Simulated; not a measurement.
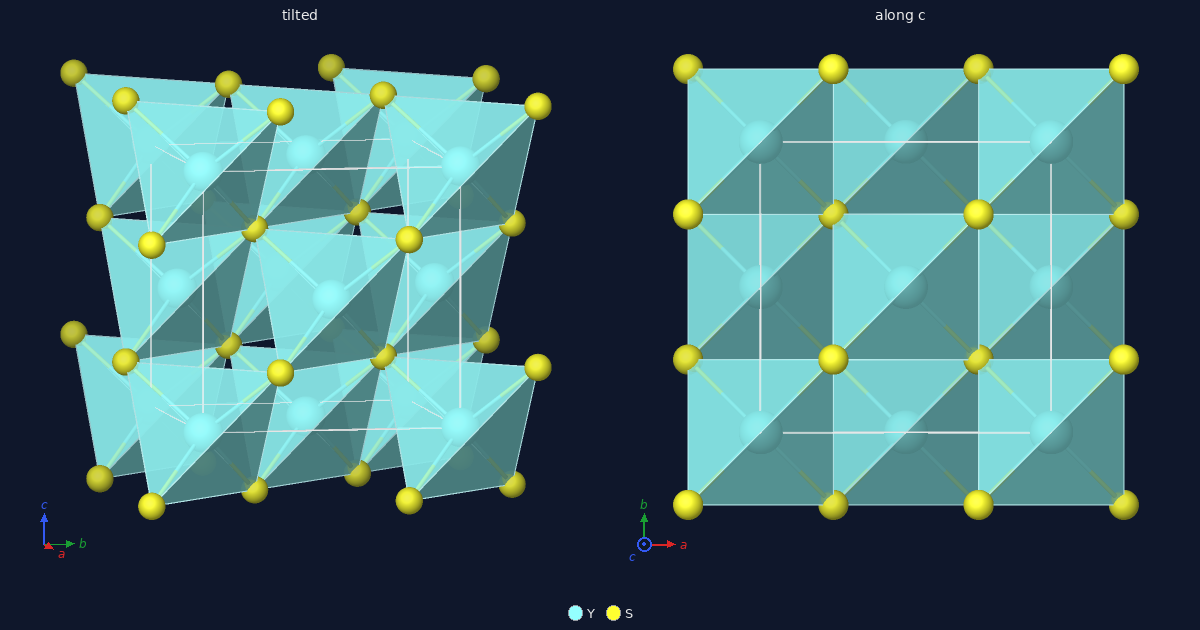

Shown here is a polyhedral view of the crystal, taken slightly off an axis and along the c axis. Lines trace the edges of the conventional unit cell. Some neighbours outside the box are added. Cell: a = 6.12 Å, b = 6.12 Å, c = 6.12 Å, α = 90.00°, β = 90.00°, γ = 90.00°.

The cell started as a structure type filled with these elements by a generator (whether the compound takes this form wasn't checked). Earlier steps of the study may have refined or changed the cell and positions. It went into a calculation with the program.

Q: Notes on the structure:

A: The formula is YS. The structure has F-43m (No. 216) symmetry and a face-centred cubic lattice. Its structure type: zinc blende (sphalerite type). Counting shared atoms by their share gives 4 Y, 4 S, or 8 atoms. The polyhedra are YS4 tetrahedra; they share corners. Each Y has four S in a tetrahedral arrangement at about 2.7 Å. S is coordinated by four Y in a tetrahedral arrangement at about 2.7 Å.

Electronic-structure method: DFT PBE, scalar-relativistic, plane waves, PAW. Parameters: an energy cutoff of 420 eV, k-points about 0.11 Å⁻¹ apart, Gaussian smearing of 0.1 eV, no spin polarisation.

Q: What does the calculation say: metal or gapped?

A: No gap: in this calculation bands cross the Fermi level.

Q: How charged are the atoms, by the Bader scheme?

A: Y +1.60 e; S -1.60 e.

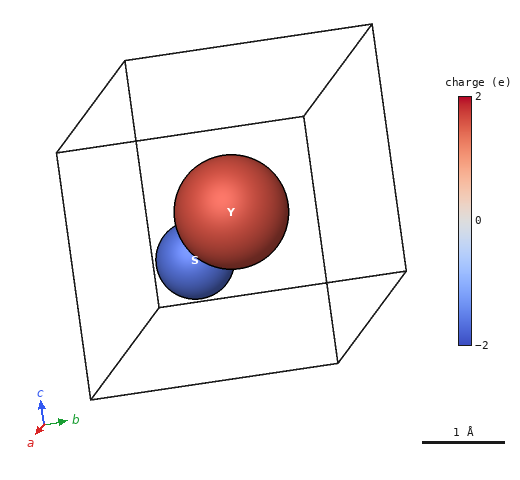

The atoms coloured by those charges. The run's cell of 2 atoms is drawn, so axes and origin can differ from the first picture.

Q: Has the structure come to rest?

A: Yes. All forces vanish to within 0.01 eV/Å. The pressure is 0.0 GPa, close to zero.

Timing: the PBE single point behind this (2 atoms in its input) took 36 s of wall time on one thread of Arm Neoverse V2, with a peak memory of 0.41 GiB. The command was `dft run input.yaml --threads 1 --pin off --max-ram 2048MiB --backend cpu --events-out ev --progress --plain --runs-dir out`. The host was shared, so the time is rough. The program was a development build.
